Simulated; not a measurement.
System: Bi₂Se₂S.

Method: relaxed lattice of one prototype by several density functionals, zero stress, symmetry kept, spin-unpolarised plane waves. All runs: no spin-orbit coupling.

| setting | value |
| --- | --- |
| prototype | tetradymite |
| atoms in cell | 5 |
| periodic directions | 3 |

Predict the volume per atom by functional. The cases: PBE-D4; PBE-D3(BJ); r2SCAN+rVV10.

PBE-D4 gives 27.133 Å³, PBE-D3(BJ) 27.205 Å³ and r2SCAN+rVV10 27.976 Å³.

```csv
functional,volume per atom (Å³),lattice constant a (Å),lattice constant c (Å)
PBE-D4,27.133,4.093,28.055
PBE-D3(BJ),27.205,4.095,28.098
r2SCAN+rVV10,27.976,4.095,28.894
```

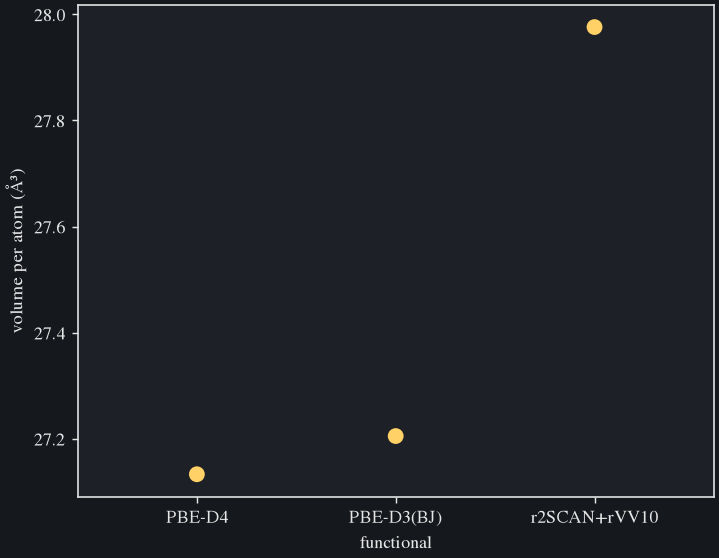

Cost: 3 timed runs behind this (inputs of 5 atoms) took 11 to 76 s of wall time each, on 2 threads of AMD EPYC 7R13 (Zen 3). The hosts were shared, and the program was a development build.
